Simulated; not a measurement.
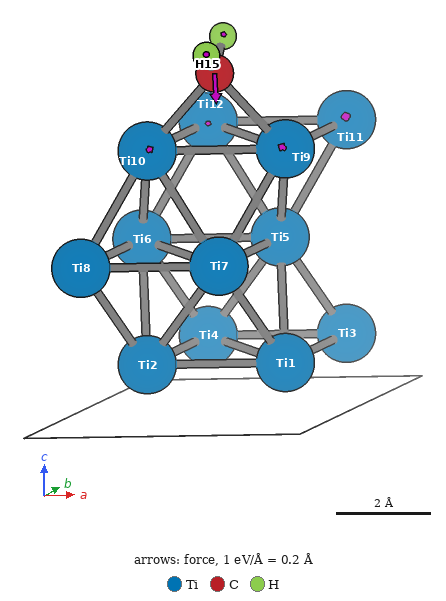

Starting geometry of a slab of composition Ti12H2C with the computed forces as purple arrows. Style: ball-and-stick. Shown: the cell of the calculation, outlined in the plane, without the vacuum (origin shifted), slightly off an axis.

It is CH2 on Ti(0001), set down by a guess. The run was meant to prepare an end point of a later path (molecule hop) calculation, from a guessed geometry; whether the relaxed structure still is that end point isn't judged here. 4 atoms are held fixed.

These are results of DFT PBE, scalar-relativistic, plane waves, PAW, not measurements. (plane-wave cutoff 420 eV; k-point mesh 4 × 4 × 1; occupations gaussian; smearing width 0.05 eV; no spin polarisation; atoms relaxed in a fixed cell; force threshold 0.03 eV/Å; at most 60 steps)

What follows when this structure is relaxed?

Answer. It isn't relaxed: the largest force vector, on the C atom, is 3.42 eV/Å. The final displacements have little in common with the starting forces (cosine between the two patterns 0.24). After 16 geometry steps the energy has fallen by 1.406 eV per cell of the calculation. The largest force component left free by the constraints goes from 3.4 to 0.0097 eV/Å. An H atom moves most: 1.46 Å at 65° to the normal (−c side). By element the largest moves are H 1.46 Å, C 1.28 Å, Ti 0.26 Å. The cell stays as it was. Among the contacts that change: C–Ti 4.011 → 2.771 Å, C–Ti 2.629 → 2.070 Å, C–Ti 2.417 → 2.886 Å, C–Ti 2.513 → 2.067 Å. Bond angles that change, for instance: Ti–C–H 139.7° → 172.9°, Ti–C–Ti 70.0° → 92.0°, Ti–C–H 121.9° → 107.3°. Cost: 2 min on 4 threads of Intel(R) Xeon(R) Platinum 8259CL CPU @ 2.50GHz (Skylake/Cascade Lake), on a shared host, peak memory 1.4 GiB.

Limits of the set-up: the periodic images lie only 5.9 Å apart, so the values are limited by the cell's size.
